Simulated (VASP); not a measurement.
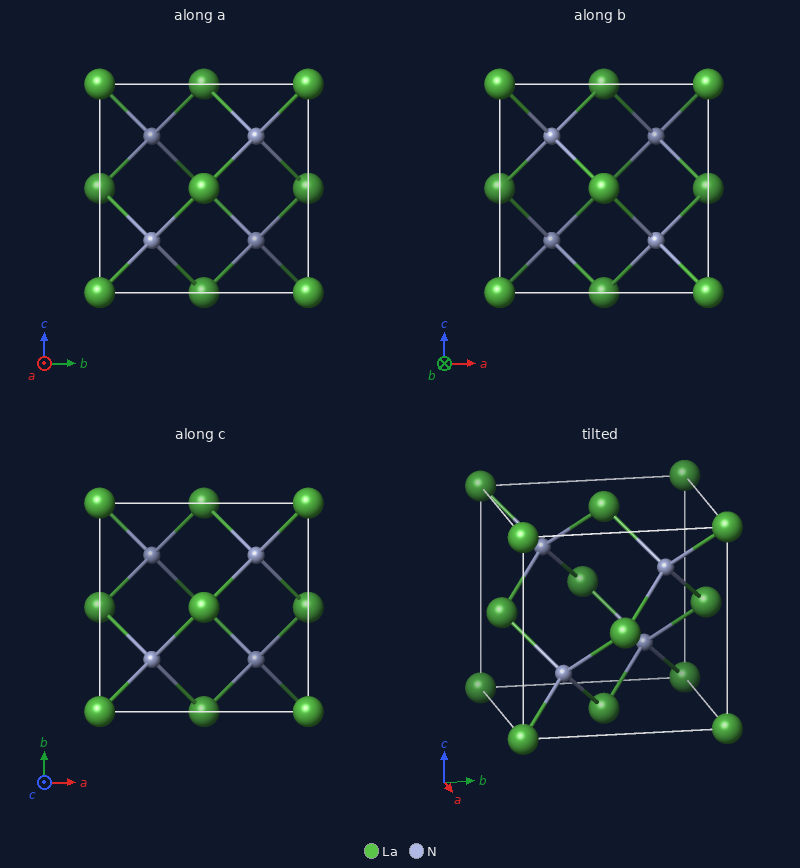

The image is a ball-and-stick drawing of a crystal, viewed along the a axis, along the b axis, along the c axis and slightly off an axis. The conventional unit cell is outlined; an atom on or near a face, edge or corner is repeated at each equivalent position.

Lattice parameters: a = 5.605 Å, b = 5.605 Å, c = 5.605 Å, α = 90.00°, β = 90.00°, γ = 90.00°. Put a along x and b in the xy plane.

Transcribe the picture into a POSCAR file.

Answer.
```
La N
1.0
     5.605    0.000    0.000
     0.000    5.605    0.000
     0.000    0.000    5.605
La N
4 4
Direct
  0.0000 0.0000 0.0000
  0.0000 0.5000 0.5000
  0.5000 0.0000 0.5000
  0.5000 0.5000 0.0000
  0.2500 0.2500 0.7500
  0.2500 0.7500 0.2500
  0.7500 0.2500 0.2500
  0.7500 0.7500 0.7500
```

Origin of the cell: a structure type filled with these elements by a generator (whether the compound takes this form wasn't checked). Earlier steps of the study may have refined or changed the cell and positions. VASP was used for an electronic-structure calculation on it.

Timing: the VASP run behind this (2 atoms in its input) took 4.1 min on one MPI rank of Intel Xeon Platinum 8488C. Launch command: `mpirun -np 1 vasp_ncl`. The host was shared with other jobs, which can slow a run.
